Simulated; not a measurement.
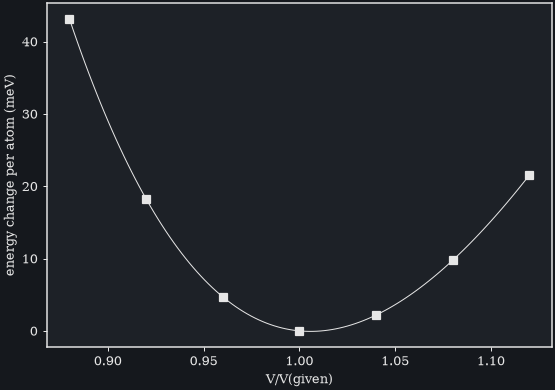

The plot gives the computed energy change per atom against V/V(given).

Method: plane-wave DFT, scalar-relativistic PAW made under PBE with cores redone for the functional, no dispersion; the given relaxed cell is scaled uniformly, energy at zero smearing counts from the unscaled cell, pressure at the given Fermi-Dirac smearing is positive in compression. Level: BLYP, no spin polarisation.

> For which of these solids was it computed?
A. K, P6_3/mmc (No. 194), 75.9 Å³/atom
B. In, P6/mmm (No. 191), 31.5 Å³/atom
C. P, P6_3/mmc (No. 194), 17.1 Å³/atom

B, In: energy change per atom from 0.00 meV to 43.11 meV, V0 31.67 Å³/atom, B0 21.2 GPa. The others give: K, energy change per atom from 0.00 meV to 13.16 meV, V0 75.92 Å³/atom, B0 3.13 GPa; P, energy change per atom from 0.00 meV to 60.63 meV, V0 17.07 Å³/atom, B0 69.3 GPa.

Time and hardware: 21 timed runs behind this (BLYP equation of state; inputs of 2 to 3 atoms) needed 0.56 to 4.2 s of wall time each (median 2.2 s), on 2 threads of Arm Neoverse V2 (where recorded). Some hosts were shared, so the times are rough. The program was a development build.
